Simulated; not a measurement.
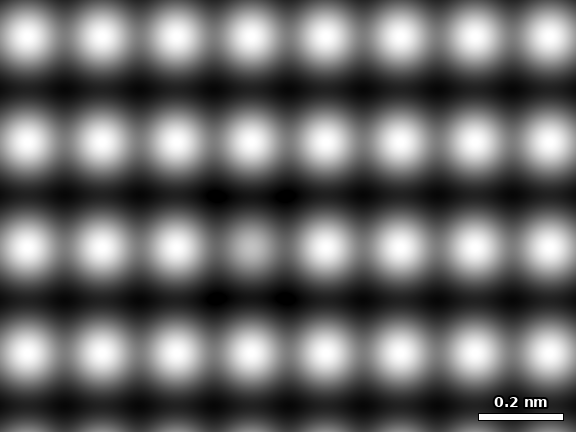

Z-contrast image of Pd (Pm-3m, No. 221) along [110]. The image is simulated as a sum over atoms of Z^1.7, blurred by a 1.14 Å probe (no channelling). The probe carries 25 % of its weight in a tail 2.5 times as wide. The display is stretched by a gamma of 0.65; percentages refer to the linear signal.

The sample is 3 repeats (10.9 Å) thick. One point defect was put into the perfect crystal, without relaxing the atoms around it. Brightness is counted from the darkest point of the image. Host structure: coordinates from a relaxation with DFT, PBEsol, plane waves (420 eV) with PAW, scalar-relativistic; the starting structure was generated, so it need not be a known form of this composition.

> Where is the defect (in Å from the left and the top edge), and what does its contrast suggest?

At about 6 Å from the left and 6 Å from the top. The column is dimmer, which points to a vacancy or a lighter atom. The column holds 3 atoms (Pd) through the sample, and one Pd atom is missing, so its peak drops to about 65 % of that of its equals.

Time and hardware: the PBEsol relaxation behind this (2 atoms in its input) took 5.4 s of wall time on 2 threads of Arm Neoverse V2. The host was shared, and the program was a development build.
